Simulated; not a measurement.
System: Sc, space group Fm-3m (No. 225) (one of a set of cubic test structures, which need not be the stable phase).

Input of one of the runs behind the figure:
```
crystal:
  lattice:
    - [0.0, 2.295520170005, 2.295520170005]
    - [2.295520170005, 0.0, 2.295520170005]
    - [2.295520170005, 2.295520170005, 0.0]
  atoms:
    - { symbol: Sc, position: [0, 0, 0] }
kpoints:
  mp_grid: { grid: [13, 13, 13] }
hamiltonian:
  xc: r2scan
  pseudopotentials:
    kind: all_electron
    nuclear_model: point
    lapw: { basis_error: "0.25 meV" }
scf:
  occupations: { method: fermi_dirac, width: 0.1 }
  convergence: { dr2_threshold: "1e-9 eV" }
  max_iter: 300
output:
  forces: true
  stress: true
```

Launched with:
```bash
dft run input.yaml --threads 2
```

Calculation (development build): equation of state of a cubic crystal from periodic Kohn-Sham density functional theory without spin, third-order Birch-Murnaghan fit to the free energies; pressure of the converged LAPW basis. Level: r2SCAN.

structure type fcc; atoms in cell 1; space group number 225; lattice centring face-centred primitive; k mesh 13×13×13; occupation method Fermi–Dirac; occupation width 0.1 eV; datasets all-electron LAPW; density tolerance 1e−09 eV; bands 10; dirac inner shells no; nucleus point; search for lower states default.

Predict the energy above the lowest point against volume. The volume takes the values 22.71, 23.45, 24.19, 24.93, 25.67 Å³/atom.

A third-order Birch–Murnaghan fit gives V0 = 25.16 Å³/atom, B0 = 52.8 GPa. The energy above the lowest point is 44.3 meV/atom at volume 22.71 Å³/atom and 1.3 meV/atom at 25.67 Å³/atom; the lowest computed point is at volume 24.93 Å³/atom (0.0 meV/atom), and no other minimum shows.

```
volume (Å³/atom)  energy above the lowest point (meV/atom)
           22.71                                      44.3
           23.45                                      20.6
           24.19                                       6.1
           24.93                                       0.0
           25.67                                       1.3
```

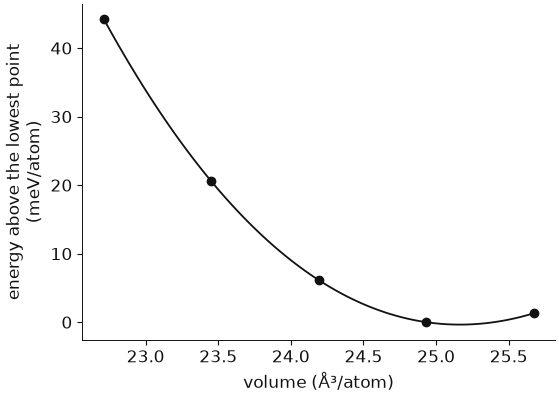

Caveats: cubic model structure, not the ambient form.
